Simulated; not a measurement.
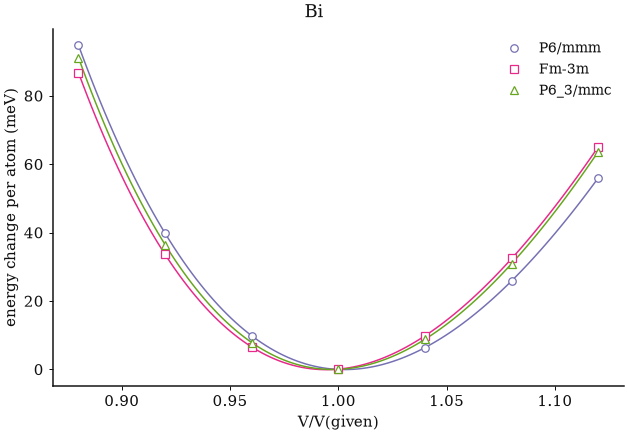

Caption: Energy change per atom against V/V(given), with one curve for each structure, for Bi. Each energy curve has its own zero, so the curves don't rank the structures.

Settings that differ: P6/mmm: k mesh 7×7×11; Fm-3m: k mesh 12×12×12; P6_3/mmc: k mesh 12×12×6; V(given) differs: P6/mmm 32.01 Å³/atom, Fm-3m 31.85 Å³/atom, P6_3/mmc 31.63 Å³/atom.

The fitted equilibrium volumes, smallest first, are P6_3/mmc 31.55, Fm-3m 31.67, P6/mmm 32.10 Å³/atom. The fitted bulk moduli, smallest first, are P6/mmm 50.0, Fm-3m 52.2, P6_3/mmc 53.1 GPa.

Calculation: plane-wave DFT, scalar-relativistic PAW made under PBE with cores redone for the functional, no dispersion; the given relaxed cell is scaled uniformly, energy at zero smearing counts from the unscaled cell, pressure at the given Fermi-Dirac smearing is positive in compression. Level: PBE, no spin polarisation.

| setting | value |
| --- | --- |
| wave cutoff | 420 eV |
| smearing width | 0.1 eV |

Run times: 21 timed runs behind this (PBE equation of state) took 2.1 to 13 s of wall time each (median 5.6 s), on one thread of Intel Xeon Platinum 8259CL (Skylake/Cascade Lake). The hosts were shared with other jobs. The program was a development build.
